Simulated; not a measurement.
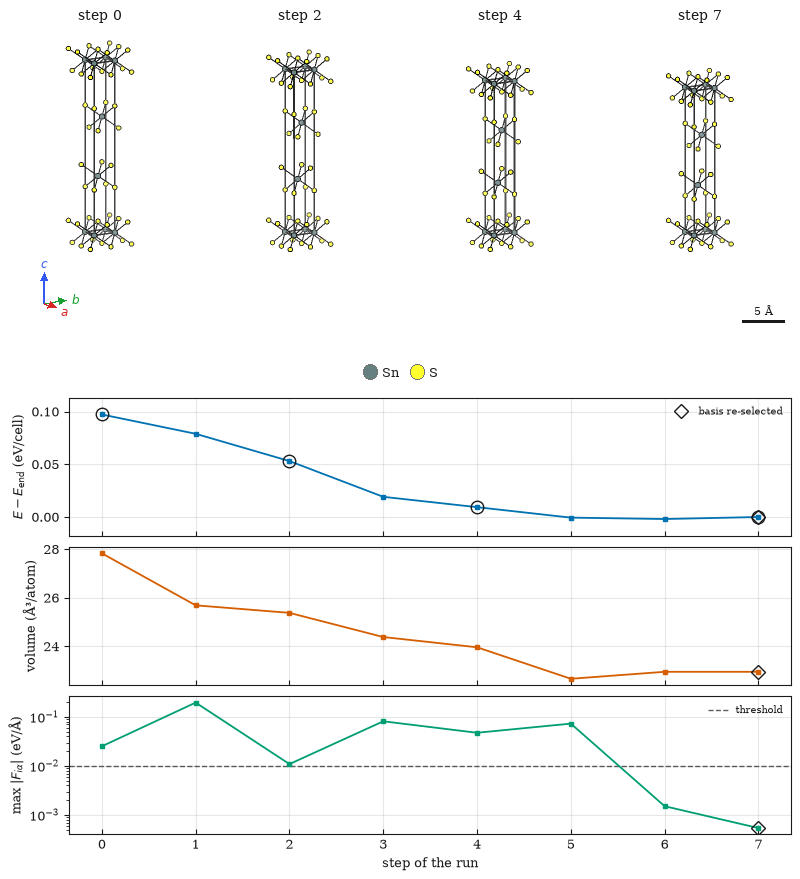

Frames of a relaxation of a crystal of SnS2 (a generated structure, set up in R-3m), marked on the history of the run. The picture is a ball-and-stick view of the conventional cell (3 times the calculation's cell), seen slightly off an axis. Lengths and directions refer to the drawn axes.

The run lets cell and atoms move.

Theory: Kohn-Sham DFT of a periodic cell, PBE with D3(BJ), built-in PAW.

Input
```yaml
crystal:
  lattice:
    - [1.85143, 1.06892, 7.0317]
    - [-1.85143, 1.06892, 7.0317]
    - [0.0, -2.13785, 7.0317]
  atoms:
    - { symbol: Sn, position: [0.0, 0.0, 0.0] }
    - { symbol: S, position: [0.26329, 0.26329, 0.26329] }
    - { symbol: S, position: [0.73671, 0.73671, 0.73671] }
hamiltonian:
  xc: pbe
  pseudopotentials: { kind: paw }
  dispersion: d3bj
kpoints:
  mp_grid: { grid: [8, 8, 8] }
scf:
  occupations: { method: fermi_dirac, width: 0.05 }
output:
  forces: true
  stress: true
  eigenvalues: true
relax:
  f_tol: 0.01
  max_steps: 40
  cell: { stress_tol: 0.05 }
```

Run as
```bash
dft run input.yaml --threads 2 --pin off --max-ram 5632MiB --backend cpu --events-out ev --progress --plain --runs-dir out
```

Describe the path.

The largest moves relative to the cell, 0.23 Å, are those of S atoms. Sn stays in place. Cell: a = b 3.703 → 3.668 Å (−0.9 %), c 21.095 → 17.730 Å (−16.0 %). Volume −17.5 %. Among the contacts that change: S–Sn 2.599 → 2.582 Å. The space group stays R-3m (No. 166). Over 6 accepted moves (7 points after the start) the energy falls by 97.3 meV per cell of the calculation. Largest force component: 0.025 eV/Å at the start, 0.00054 eV/Å at the end. Pressure: −1.53 GPa at the start and 0.01 GPa at the end. The SCF was repeated once at an unchanged geometry on a basis and grid sized afresh for the cell, which shifted the energy by 1.9 meV per cell of the calculation at most. Energy changes below include the shifts from bases selected anew. From step 0 to 2: S atoms move most (0.10 Å), volume −8.8 %, energy −44.2 meV per cell of the calculation. From step 2 to 4: S atoms move most (0.09 Å), volume −5.6 %, energy −43.7 meV per cell of the calculation. From step 4 to 7: S atoms move most (0.06 Å), volume −4.2 %, energy −9.4 meV per cell of the calculation.

```
step  E − E(0), meV/atom  largest force component, eV/Å  pressure, GPa  volume, Å³/atom                      note
   0                0.00                         0.0251          -1.53           27.832                          
   1               -6.10                         0.1955          -0.06           25.691                          
   2              -14.74                         0.0109           0.08           25.381                          
   3              -26.04                         0.0813          -0.05           24.386                          
   4              -29.32                         0.0474          -0.16           23.964                          
   5              -32.63                         0.0729           0.65           22.667                          
   6              -33.07                         0.0015           0.02           22.954                          
   7              -32.44                         0.0005           0.01           22.954  same geometry, new basis
```

Timing: the PBE+D3(BJ) cell relaxation behind this (3 atoms in its input) took 18 s of wall time on 2 threads of Arm Neoverse V2, with a peak memory of 0.4 GiB. The host was shared, so the time is rough. The program was a development build.
